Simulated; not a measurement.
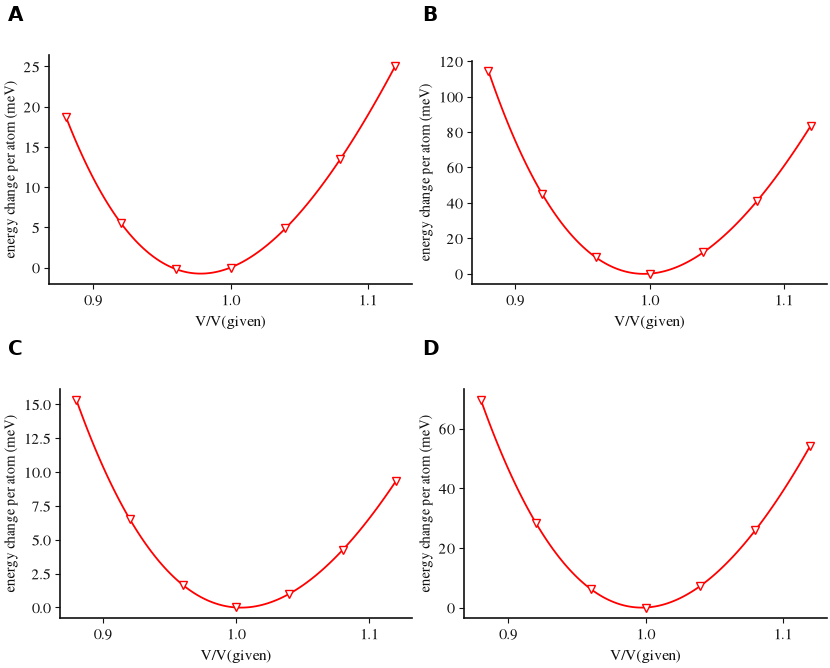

Each panel shows the energy change per atom against V/V(given) for one of these solids: Ca, Pm-3m (No. 221), 43.1 Å³/atom; Co, Fd-3m (No. 227), 14.3 Å³/atom; K, P6_3/mmc (No. 194), 76.5 Å³/atom; Sc, P6/mmm (No. 191), 24.7 Å³/atom.

Method: plane-wave DFT, scalar-relativistic PAW made under PBE with cores redone for the functional, no dispersion; the given relaxed cell is scaled uniformly, energy at zero smearing counts from the unscaled cell, pressure at the given Fermi-Dirac smearing is positive in compression. Level: r2SCAN, no spin polarisation.

Question: Match the panels to the solids.

Answer: A is Ca (energy change per atom from −0.20 meV to 25.08 meV, V0 42.18 Å³/atom, B0 12.1 GPa); B is Co (energy change per atom from 0 meV to 114 meV, V0 14.23 Å³/atom, B0 151 GPa); C is K (energy change per atom from 0.00 meV to 15.33 meV, V0 76.79 Å³/atom, B0 3.44 GPa); D is Sc (energy change per atom from 0.00 meV to 69.66 meV, V0 24.66 Å³/atom, B0 55 GPa).

For Co, limits of the calculation: held non-magnetic: a magnetic state may lie lower.

Cost: 28 timed runs behind this (r2SCAN equation of state) took 3.8 to 34 s of wall time each (median 17 s), on one thread of Intel Xeon Platinum 8259CL (Skylake/Cascade Lake). The hosts were shared with other jobs. The program was a development build.
